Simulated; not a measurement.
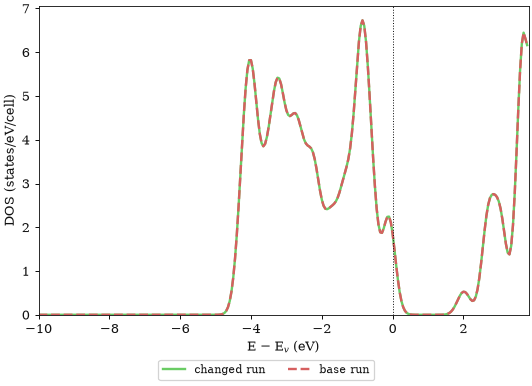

Densities of states of two runs on CaTiO$_{3}$, space group Pm-3m, 5 atoms in the cell, each from its own valence-band top, built from the levels of each run's k mesh with Gaussians 0.4 eV wide, which blur the band edges.

Base run: DFT with PBE, PAW plane waves, no spin polarisation, 5×5×5 k mesh, 420 eV cutoff, Fermi-Dirac smearing of 0.1 eV.

The second run changes scf.initial_density.chi_scale from the default to 0.3.

What does the change do to the electronic structure?

Answer. Almost nothing at this scale: the two curves lie nearly on top of each other. Both runs have a gap of 1.93 eV on their mesh. The free energy is unchanged within 0.1 meV an atom.

On the base run: The structure was built from a prototype or by substitution, so it need not be a known phase.

Time and hardware: of two timed runs behind this (inputs of 5 atoms), the shorter took 1.6 s of wall time and the longer 2.2 s, on one thread (processor not recorded). The program was a development build.
